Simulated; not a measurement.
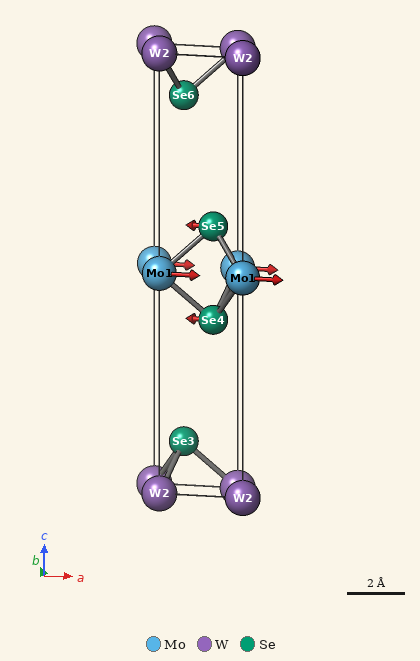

One vibrational mode of a crystal of MoWSe₄ (a generated structure) at the zone centre. The red arrows give the relative displacements of the atoms. A ball-and-stick model of the cell of the calculation, seen from a free direction.

Level of theory: DFT PBE, scalar-relativistic, plane waves, PAW.

Input file:
```yaml
crystal:
  lattice:
    - [3.3205508657, 0.0, 0.0]
    - [-1.6602754328, 2.8756814043, 0.0]
    - [0.0, 0.0, 15.7223423191]
  atoms:
    - { symbol: Mo, position: [0.0, 0.0, 0.5] }
    - { symbol: W, position: [0.0, 0.0, 0.0] }
    - { symbol: Se, position: [0.3333333333, 0.6666666667, 0.1067414159] }
    - { symbol: Se, position: [0.6666666667, 0.3333333333, 0.3938613917] }
    - { symbol: Se, position: [0.6666666667, 0.3333333333, 0.6061386083] }
    - { symbol: Se, position: [0.3333333333, 0.6666666667, 0.8932585841] }
basis:
  ecutwfc: 420
kpoints:
  mp_grid: { grid: [12, 12, 2] }
hamiltonian:
  xc: pbe
scf:
  occupations: { method: fixed }
output:
  eigenvalues: true
phonons:
  method: dfpt
  dielectric: true
  rigid_motions: translations
  eigenvectors: true
```

Command:
```bash
dft run input.yaml --threads 1 --pin off --max-ram 2560MiB --backend cpu --events-out ev --progress --plain --runs-dir out
```

Frequencies are those without the non-analytic (LO–TO) term.

Question: What mode is this, and where does it lie in the spectrum?

Answer: This is the E′ mode (doubly degenerate; one member of the set is drawn) at 277 cm⁻¹, optical level 8 of 10, counted from below, infrared- and Raman-active by symmetry. The W and Se (2h) atoms stay at rest; the Mo sublattice moves against the Se (2i) sublattice, along a; the kinetic energy is shared as Mo 62 %, Se 38 %. Its infrared intensity is 2.4 (D/Å)²/amu for the set.

Limits of the set-up: without a dispersion correction the spacing of layers or molecules that only dispersion holds together is unreliable.
